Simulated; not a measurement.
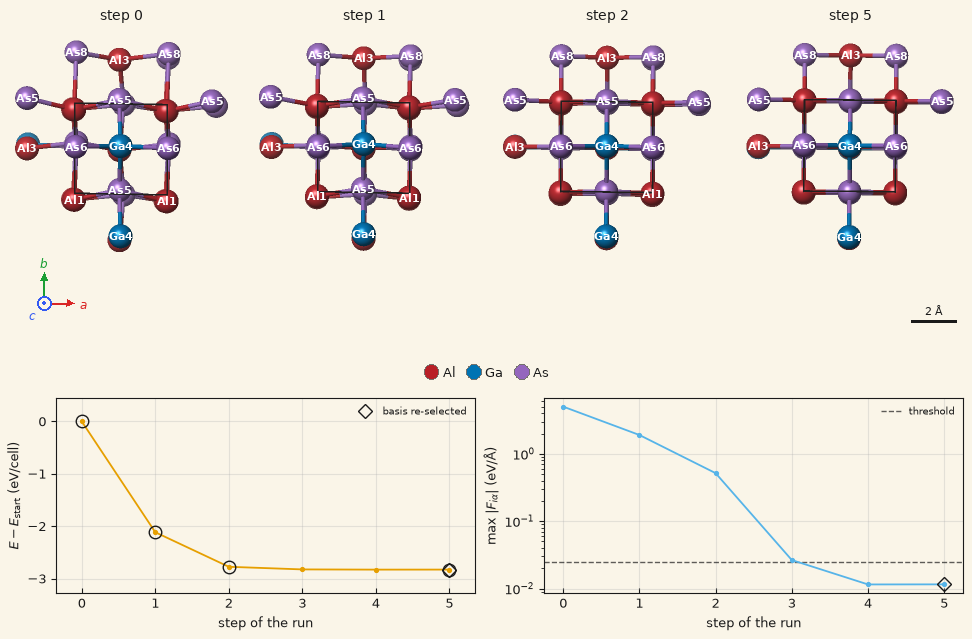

Frames of a relaxation of solid Al₃GaAs₄ (a generated structure, set up in P1) (coarse preliminary run), marked on the history of the run. Style: ball-and-stick. Shown: the cell of the calculation, along the c axis.

The calculation used DFT PBE, scalar-relativistic, plane waves, PAW.

Input file:
```yaml
crystal:
  lattice:
    - [4.1203319541, -0.0345411087, -0.0005895582]
    - [-0.0345411087, 4.0215987955, -0.038549617]
    - [-0.0016653706, -0.1088940877, 11.6336024566]
  atoms:
    - { symbol: Al, position: [-0.0051982278, -0.0722059016, 0.7647494079] }
    - { symbol: Al, position: [-0.0175914796, -0.0687698177, 0.2563268751] }
    - { symbol: Al, position: [0.4842990878, 0.4882407088, 0.5057387523] }
    - { symbol: Ga, position: [0.4952955955, 0.5323995945, 0.9829250429] }
    - { symbol: As, position: [0.4844589525, 0.0460539409, 0.8585499256] }
    - { symbol: As, position: [0.0109574409, 0.5168241267, 0.1285222647] }
    - { symbol: As, position: [0.5293413281, -0.0060340646, 0.3642932327] }
    - { symbol: As, position: [1.0184373027, 0.5634914131, 0.6388944989] }
basis:
  ecutwfc: 420
kpoints:
  mp_grid: { grid: [4, 4, 1] }
hamiltonian:
  xc: pbe
scf:
  occupations: { method: gaussian, width: 0.1 }
  lower_state_search: "off"
output:
  forces: true
  stress: true
  eigenvalues: true
relax:
  adjacent_minimum: "off"
  f_tol: 0.025
  max_steps: 60
  cell: { stress_tol: 0.25 }
```

Launched with:
```bash
dft run input.yaml --threads 1 --pin off --max-ram 2560MiB --backend cpu --events-out ev --progress --plain --runs-dir out
```

> Describe the path.

Al1 moves most relative to the cell: 0.34 Å roughly along [0 3 −1]. By element the largest moves are Al 0.34 Å, As 0.31 Å, Ga 0.23 Å. The drawn cell changes as follows: a 4.120 → 4.076 Å (−1.1 %), b 4.022 → 4.072 Å (+1.3 %), c 11.634 → 11.338 Å (−2.5 %), α 91.1° → 90.0°, γ 91.0° → 90.0°; the volume changes by −2.4 %. Some distances before and after: Al1–As8 2.970 → 2.480 Å, Al1–As8 (another image) 2.055 → 2.480 Å, Al2–As6 2.810 → 2.476 Å, Al2–As6 (another image) 2.217 → 2.476 Å. Bond angles that change, for instance: As5–Al1–As8 92.6° → 108.9°, Al1–As8–Al3 124.5° → 109.0°, Al1–As5–Ga4 94.3° → 109.1°. The space group (tolerance 0.01 Å) goes from P1 (No. 1) to P-4m2 (No. 115). Over 4 accepted moves (5 points after the start) the energy falls by 2.827 eV per cell of the calculation. The largest force component goes from 5 to 0.012 eV/Å. Pressure: 2.89 GPa at the start and 0.08 GPa at the end. At 1 point the geometry stayed and the basis and grid were re-selected for the new cell (energy shift of 0.7 meV per cell of the calculation at most each time). The run took 67 s on 1 thread of Arm Neoverse V1, on a shared host, peak memory 0.42 GiB. Energy changes below include the shifts from bases selected anew. From step 0 to 1: As8 moves most (0.20 Å), volume −1.2 %, energy −2.115 eV per cell of the calculation. From step 1 to 2: Al1 moves most (0.20 Å), volume −1.8 %, energy −0.659 eV per cell of the calculation. From step 2 to 5: Al2 moves most (0.06 Å), volume +0.6 %, energy −53.3 meV per cell of the calculation.

```tsv
step	E − E(0), meV/atom	largest force component, eV/Å	pressure, GPa	volume, Å³/atom	note
0	0.00	5.0243	2.89	24.093	
1	-264.34	1.9057	0.18	23.798	
2	-346.74	0.5171	0.57	23.380	
3	-353.00	0.0265	0.34	23.439	
4	-353.50	0.0115	0.08	23.526	
5	-353.41	0.0115	0.08	23.526	same geometry, new basis
```
